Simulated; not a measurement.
GW calculation of AlN

- system: AlN (F-43m, 2 atoms in the cell)
- method: G0W0 on PBE, plane waves, PAW, no spin polarisation

The structure was built on a prototype by a generator. The geometry comes from this level: r2SCAN. It belongs to a series of runs on one base structure; here: k mesh.

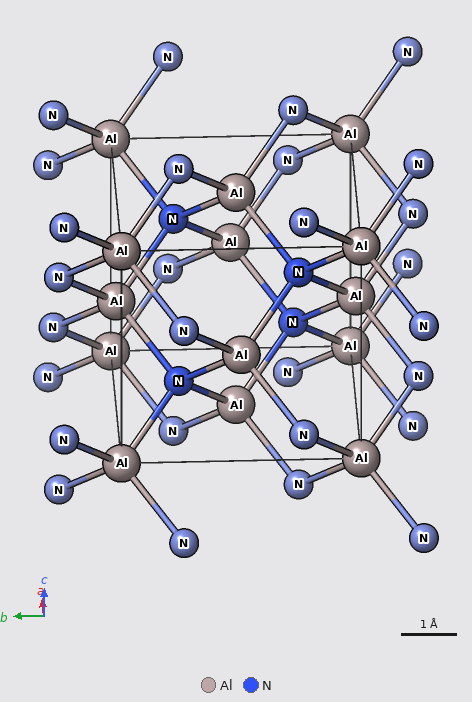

**Figure 1.** The structure (ball-and-stick view of the cell 4 times as large as that of the calculation, set on its symmetry axes, seen at an oblique angle; neighbours outside the cell are drawn fainter). Near neighbours in the crystal (not all of them lie inside the picture): Al has 4 N at 1.89 Å; N has 4 Al at 1.89 Å.

Results in brief:

| quantity | value |
| --- | --- |
| outcome | converged |
| space group (tolerance 0.01 Å) | F-43m (216) |
| electrons treated | 8 |
| free energy | −924.2041 eV |
| Fermi energy | 6.958 eV |
| gap on the k-point mesh | 3.33 eV |
| quasiparticle gap on the mesh | 4.40 eV |
| hardware | 2 threads of an Arm (aarch64) CPU, shared host |
| wall time | 20 s (CPU time 35 s) |
| peak memory | 0.28 GiB |

Notes:

The GW levels are not extrapolated in basis or mesh.

Input file:
```yaml
crystal:
  lattice:
    - [0.0, 2.1848764218, 2.1848764218]
    - [2.1848764218, 0.0, 2.1848764218]
    - [2.1848764218, 2.1848764218, 0.0]
  atoms:
    - { symbol: Al, position: [0.0, 0.0, 0.0] }
    - { symbol: "N", position: [0.25, 0.25, 0.25] }
kpoints:
  mp_grid: { grid: [8, 8, 8] }
hamiltonian:
  xc: pbe
scf:
  occupations: { method: fixed }
gw:
  n_empty_bands: 33
  ecut_chi: 80
  qp_bands: [v2, c2]
  qp_kpoints: band_edges
  screening: { model: contour_deformation }
```

Command:
```bash
dft run input.yaml --threads 2 --pin off --max-ram 3686MiB --backend cpu --events-out ev --progress --plain --runs-dir out
```

The program's output:
```
Engine: dft, aarch64-unknown-linux-gnu
Pseudopotentials: kind: paw
Pseudopotential: Al, paw, valence charge 3, recommended cutoff 420 eV (normal), Al.paw
Pseudopotential: N, paw, valence charge 5, recommended cutoff 420 eV (normal), N.paw
Functional definition: PBE
  parameter kappa = 0.804
  parameter beta = 0.06672455060314922
  exchange = pbe_x(kappa = kappa, mu = beta*pi^2/3)
  correlation = pbe_c(beta = beta)
Crystal: 2 atoms, lattice volume = 20.860 Å³
Basis set: ecut = 420 eV, 411 PW (Γ)
Bands: 8, of which v1, the nominal top of the filled ones, is band 4 counted from 1 (3 counted from 0)
Symmetry: 24 space group operations
Space group: F-43m (ITA 216), of the structure as read, at distance tolerance 2.8e-5 Å
k-points: 29 of 512 (time reversal used)
Non-local potential: Al, projectors of the file, l = 0: 2, l = 1: 2, l = 2: 1
Non-local potential: N, projectors of the file, l = 0: 2, l = 1: 2, l = 2: 1
PAW form: soft (Blöchl's): semilocal exchange-correlation on the pseudo side does not see the compensation charge
PAW one-centre angular grid: Al, 110 points (default); XC on 64 Gauss nodes
PAW one-centre angular grid: N, 110 points (default); XC on 64 Gauss nodes
Initial density: superposition of atomic densities (neutral atoms: chi_scale 0, normalization atom), corrected by the library's trained network
Initial wavefunctions: pseudopotential atomic-orbital guess
Functional: x = pbe(κ = 0.804, μ = 0.2195149727645171), c = pbe(β = 0.06672455060314922)
SCF iter   1: F=—  HF=-924.203909 eV  |F-HF|=—  |Δ(HF+E_count)|=         —  Δρ=7.09e-4  dr2=3.17e-5  ethr=1.77e-3  ⟨swp⟩=4.7  Hψ=1536  notcnv=0  defer=10
preconditioner: auto → none  [insulator: Δε(μ)=3.327 eV  Ē_g=15.394 eV  n_scr=0 (ndim 8)  ℏωp=23.0 eV  f_vac=0.000  ε∞_Penn≈3.2]
SCF iter   2: F=—  HF=-924.204043 eV  |F-HF|=—  |Δ(HF+E_count)|=   1.34e-4  Δρ=3.39e-4  dr2=7.24e-6  ethr=3.96e-7  ⟨swp⟩=2.0  Hψ=635  notcnv=0  defer=57
SCF iter   3: F=—  HF=-924.204079 eV  |F-HF|=—  |Δ(HF+E_count)|=   3.61e-5  Δρ=1.54e-4  dr2=3.60e-6  ethr=9.05e-8  ⟨swp⟩=2.0  Hψ=348  notcnv=0  defer=58
iter 4 did not close the SCF: its close was put off for the readings that it lacked (scf_convergence_deferred on its scf_iter line)
SCF iter   4: F=-924.204079 eV  HF=-924.204079 eV  |F-HF|=7.09e-8  |Δ(HF+E_count)|=   6.80e-8  Δρ=1.62e-5  dr2=1.56e-8  ethr=4.50e-8  ⟨swp⟩=2.6  Hψ=337  notcnv=0  defer=58
iter 5 did not close the SCF: its close was put off for the readings that it lacked (scf_convergence_deferred on its scf_iter line)
SCF iter   5: F=-924.204079 eV  HF=-924.204079 eV  |F-HF|=1.84e-9  |Δ(HF+E_count)|=   7.19e-8  Δρ=3.55e-6  dr2=8.06e-10  ethr=1.95e-10  ⟨swp⟩=2.2  Hψ=331  notcnv=0  defer=58
SCF iter   6: F=-924.204079 eV  HF=-924.204079 eV  |F-HF|=6.48e-12  |Δ(HF+E_count)|=   2.05e-9  Δρ=2.43e-7  dr2=4.92e-12  ethr=1.01e-11  ⟨swp⟩=3.4  Hψ=1177  notcnv=0
SCF 1 converged in 6 iterations: F = -924.204079 eV  dr2 = 4.92e-12
  greatest PAW one-centre occupation: 0.788 electrons in one spin orbital (limit 2), on the N atom at site 1 (counted from 0), in its partial waves of l = 0
```

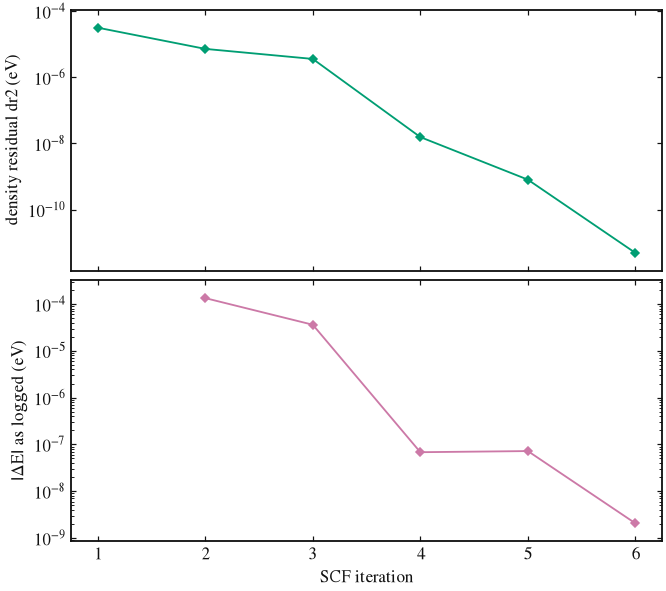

**Figure 2.** Convergence of the self-consistent field: density residual dr2 and size of the energy change against the SCF iteration. The residual falls at every step.

```
NSCF: frozen V_eff on 29 k-points
G₀W₀ screening: q 1/29
G₀W₀ screening: q 2/29 (q-point 23)
G₀W₀ screening: q 3/29 (q-point 26)
G₀W₀ screening: q 4/29 (q-point 7)
G₀W₀ screening: q 5/29 (q-point 8)
G₀W₀ screening: q 6/29 (q-point 9)
G₀W₀ screening: q 7/29 (q-point 10)
G₀W₀ screening: q 8/29 (q-point 11)
G₀W₀ screening: q 9/29 (q-point 14)
G₀W₀ screening: q 10/29 (q-point 15)
G₀W₀ screening: q 11/29 (q-point 16)
G₀W₀ screening: q 12/29 (q-point 19)
G₀W₀ screening: q 13/29 (q-point 22)
G₀W₀ screening: q 14/29 (q-point 24)
G₀W₀ screening: q 15/29 (q-point 25)
G₀W₀ screening: q 16/29 (q-point 27)
G₀W₀ screening: q 17/29 (q-point 12)
G₀W₀ screening: q 18/29 (q-point 17)
G₀W₀ screening: q 19/29 (q-point 20)
G₀W₀ screening: q 20/29 (q-point 28)
G₀W₀ screening: q 21/29 (q-point 2)
G₀W₀ screening: q 22/29 (q-point 3)
G₀W₀ screening: q 23/29 (q-point 4)
G₀W₀ screening: q 24/29 (q-point 6)
G₀W₀ screening: q 25/29 (q-point 13)
G₀W₀ screening: q 26/29 (q-point 18)
G₀W₀ screening: q 27/29 (q-point 29)
G₀W₀ screening: q 28/29 (q-point 5)
G₀W₀ screening: q 29/29 (q-point 21)
G₀W₀ self-energy: k 1/15
G₀W₀ self-energy: k 2/15
G₀W₀ self-energy: k 3/15
G₀W₀ self-energy: k 4/15
G₀W₀ self-energy: k 5/15
G₀W₀ self-energy: k 6/15
G₀W₀ self-energy: k 7/15
G₀W₀ self-energy: k 8/15
G₀W₀ self-energy: k 9/15
G₀W₀ self-energy: k 10/15
G₀W₀ self-energy: k 11/15
G₀W₀ self-energy: k 12/15
G₀W₀ self-energy: k 13/15
G₀W₀ self-energy: k 14/15
G₀W₀ self-energy: k 15/15
SCF converged after 6 iterations
Free energy (F): -924.204079 eV
Harris-Foulkes:  -924.204079 eV  (|F-HF|=6.48e-12)
Internal energy: -924.204079 eV  (E = F + TS)
E sigma→0 (E₀):  -924.204079 eV
Fermi energy:    6.958226 eV
--- Per-component energies (eV) ---
  E_band       = 15.305389
  E_kinetic    = 159.456460
  E_local      = -222.905409  (includes V_loc(G=0)·N_el)
  E_nonlocal   = 55.512097
  E_hartree    = 77.245272
  E_xc         = -101.837139
  E_vxc        = -107.958913  (∫ρ·V_xc dr)
  E_paw        = -595.191755  (= ΣΔE_a)
  E_vpaw       = -23.289498  (= ΣTr[D̂ρ^β])
  E_aug_tail   = 0.000098  (compensation charges beyond the density's cutoff)
  E_ewald      = -296.483704
  E_smearing   = -0.000000  (= −TS)
  E_closure    = 0.000000  (closes the sum)
  Σ components = -924.204079   (vs F -924.204079, Δ=0.00e0)
--- Band table (eV; the first three rows and the last of 29) ---
  k-point 0: bands = ["-8.0025", "6.9582", "6.9582", "6.9582", "11.1336", "19.5277", "19.5277", "19.5277"]
  k-point 1: bands = ["-7.7760", "5.7799", "6.8803", "6.8803", "12.0782", "18.9522", "19.6972", "19.6972"]
  k-point 2: bands = ["-7.1548", "3.7050", "6.7045", "6.7045", "13.4011", "17.9295", "19.2802", "19.2802"]
  k-point 28: bands = ["-5.2741", "3.1878", "3.5334", "4.2763", "12.9993", "18.3671", "18.9263", "19.1188"]
--- G₀W₀: contour deformation, 6 samples at zero and on the imaginary axis and 3 off it, 512 q-points, 33 empty bands' worth ---
  eigenvalues of the whole cell's RPA ε∞ on this k-mesh (on a slab, of 1 + 4πα/V) = 4.3827, 4.3827, 4.3827; static W/v taken at q = 0 is 0.228171
  bands read: the sum over 37 bands ends inside a degenerate multiplet in 2 slots, whose members it reads at an even weight; the widest, k=5: bands 37 to 38 (counted from 1) at 1/2 each
  gw.qp_kpoints: band_edges: 15 of 29 stored k-points solved, in 1 pass; an edge of the gap read off the rows below is read off those points alone
    valence top: of the k-points left out ik 21 came nearest to being solved in a further pass, in band 4 (counted from 1, as in the quasiparticle table): it holds the edge there only if its correction is more favourable than any solved in that band by at least 0.599 eV; those differ by 0.270 eV
    conduction bottom: of the k-points left out ik 27 came nearest to being solved in a further pass, in band 5 (counted from 1, as in the quasiparticle table): it holds the edge there only if its correction is more favourable than any solved in that band by at least 1.241 eV; those differ by 0.605 eV
    ik  band        ε_KS         Σx   Σc(E_QP)       V_xc       Z   E_QP_lin       E_QP  E_QP is
     0     3      6.9582   -21.6962     3.4904   -17.6758  0.7838     6.4255     6.4281  root
     0     4      6.9582   -21.6962     3.4904   -17.6758  0.7838     6.4255     6.4281  root
     0     5     11.1336    -9.8638    -3.7024   -14.4552  0.8183    12.0281    12.0226  root
     0     6     19.5277    -6.5307    -5.0575   -12.7720  0.8062    20.7255    20.7115  root
     1     3      6.8803   -21.6964     3.5128   -17.6392  0.7833     6.3330     6.3358  root
     1     4      6.8803   -21.6964     3.5128   -17.6392  0.7833     6.3330     6.3358  root
     1     5     12.0782   -10.2543    -3.7443   -14.9936  0.8115    13.0808    13.0733  root
     1     6     18.9522    -6.7494    -5.0375   -12.9649  0.8023    20.1415    20.1302  root
     2     3      6.7045   -21.7035     3.5613   -17.5681  0.7823     6.1272     6.1304  root
     2     4      6.7045   -21.7035     3.5613   -17.5681  0.7823     6.1272     6.1304  root
     2     5     13.4011    -9.4964    -4.1497   -14.7293  0.8068    14.4951    14.4842  root
     2     6     17.9295    -7.2344    -5.1009   -13.5075  0.7839    19.1171    19.1018  root
     3     3      6.5439   -21.7184     3.6032   -17.5171  0.7814     5.9421     5.9457  root
     3     4      6.5439   -21.7184     3.6032   -17.5171  0.7814     5.9421     5.9457  root
     3     5     14.1287    -8.3731    -4.3405   -13.7474  0.8140    15.1726    15.1626  root
     3     6     17.1285    -7.5173    -5.2658   -13.9478  0.7645    18.3203    18.2932  root
     4     3      6.4808   -21.7271     3.6191   -17.5016  0.7810     5.8706     5.8743  root
     4     4      6.4808   -21.7271     3.6191   -17.5016  0.7810     5.8706     5.8743  root
     4     5     14.3302    -7.9272    -4.3372   -13.2565  0.8213    15.3308    15.3222  root
     4     6     16.8109    -7.5526    -5.3561   -14.0712  0.7572    18.0031    17.9734  root
     5     3      6.6488   -21.5638     3.5509   -17.4255  0.7823     6.0580     6.0614  root
     5     4      6.6488   -21.5638     3.5509   -17.4255  0.7823     6.0580     6.0614  root
     5     5     12.3372   -10.3434    -3.7580   -15.1280  0.8091    13.3722    13.3638  root
     5     6     18.6240    -6.6568    -4.9404   -12.7431  0.8100    19.7830    19.7698  root
     6     3      6.3768   -21.4968     3.6106   -17.2534  0.7808     5.7398     5.7440  root
     6     4      6.4620   -21.5146     3.5758   -17.3264  0.7814     5.8458     5.8496  root
     6     5     13.3212    -9.6236    -4.0794   -14.7905  0.8037    14.4199    14.4087  root
     6     6     17.8994    -7.0340    -4.9409   -13.1261  0.8019    19.0623    19.0506  root
     9     3      5.6412   -21.1612     3.7133   -16.7169  0.7767     4.9041     4.9103  root
     9     4      6.4598   -21.6936     3.6148   -17.4678  0.7810     5.8450     5.8488  root
     9     5     14.8997    -8.2007    -4.5189   -13.8148  0.8033    16.0084    15.9948  root
     9     6     15.7553    -6.5056    -4.7101   -12.1715  0.8013    16.7230    16.7110  root
    10     3      5.7774   -21.1590     3.6911   -16.7488  0.7776     5.0524     5.0583  root
    10     4      6.7321   -21.7847     3.5640   -17.6547  0.7823     6.1629     6.1661  root
    10     5     14.2341    -9.2296    -4.3699   -14.7471  0.7988    15.3960    15.3816  root
    10     6     17.1098    -6.3554    -4.9375   -12.2836  0.7951    18.1147    18.1005  root
    11     3      6.2745   -21.3564     3.6091   -17.0975  0.7805     5.6203     5.6248  root
    11     4      6.9150   -21.7951     3.5209   -17.7381  0.7833     6.3762     6.3789  root
    11     5     13.0827   -10.0900    -3.9950   -15.1834  0.8046    14.1919    14.1811  root
    11     6     18.4481    -7.1207    -5.0104   -13.3325  0.8017    19.6638    19.6495  root
    13     3      5.4692   -21.0649     3.7486   -16.5538  0.7756     4.6998     4.7067  root
    13     4      5.7492   -21.3122     3.7317   -16.8529  0.7771     5.0154     5.0215  root
    13     5     12.5870    -6.9422    -4.0595   -11.8008  0.8168    13.3915    13.3860  root
    13     6     16.9077    -6.4635    -4.5484   -12.0415  0.8200    17.9478    17.9373  root
    16     3      4.4912   -20.6297     3.9522   -15.8001  0.7669     3.6025     3.6139  root
    16     4      6.4388   -21.6620     3.6112   -17.4357  0.7810     5.8198     5.8237  root
    16     5     14.7688    -7.0888    -4.5888   -12.6798  0.7943    15.7841    15.7710  root
    16     6     16.1957    -7.6786    -4.7087   -13.4765  0.8058    17.2991    17.2850  root
    17     3      5.4102   -21.2209     3.7954   -16.6518  0.7749     4.6293     4.6365  root
    17     4      5.4102   -21.2209     3.7954   -16.6518  0.7749     4.6293     4.6365  root
    17     5     11.1698    -6.2109    -3.8398   -10.6785  0.8273    11.8006    11.7977  root
    17     6     16.0073    -6.0519    -4.3822   -11.3538  0.8309    16.9341    16.9269  root
    18     3      4.6333   -20.5111     3.8397   -15.8055  0.7702     3.7570     3.7674  root
    18     4      5.3514   -21.2207     3.8041   -16.6368  0.7746     4.5643     4.5717  root
    18     5     11.1237    -6.3802    -3.7756   -10.7919  0.8266    11.7627    11.7598  root
    18     6     16.2037    -6.4267    -4.4151   -11.8276  0.8255    17.1983    17.1895  root
    20     3      5.1922   -21.1787     3.8348   -16.5435  0.7735     4.3839     4.3918  root
    20     4      5.1922   -21.1787     3.8348   -16.5435  0.7735     4.3839     4.3918  root
    20     5     10.2832    -5.9033    -3.7077   -10.1537  0.8320    10.8279    10.8259  root
    20     6     15.5741    -6.0767    -4.3193   -11.2947  0.8329    16.4795    16.4729  root
```

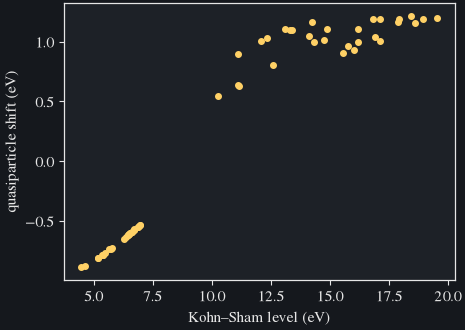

**Figure 3.** Quasiparticle corrections (linearised) against the Kohn–Sham levels, for the bands and k-points computed. On this mesh the gap goes from 3.33 to 4.40 eV.

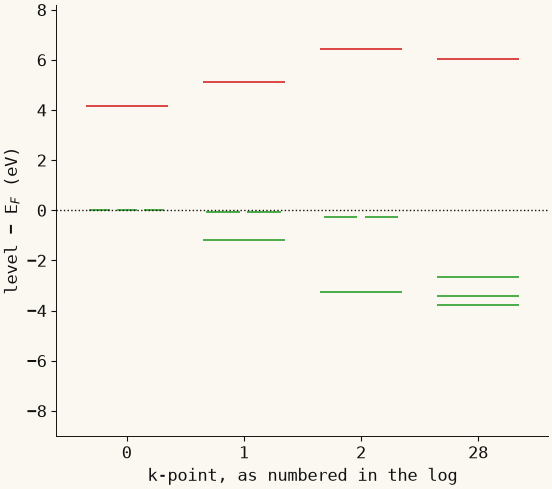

**Figure 4.** Kohn–Sham levels near the Fermi level (dotted) at the few k-points that the log prints; levels within 0.02 eV of each other stand side by side. Among these points the highest filled and lowest empty levels are 4.18 eV apart; the gap on the full mesh, 3.33 eV, has an edge at a point that isn't printed.
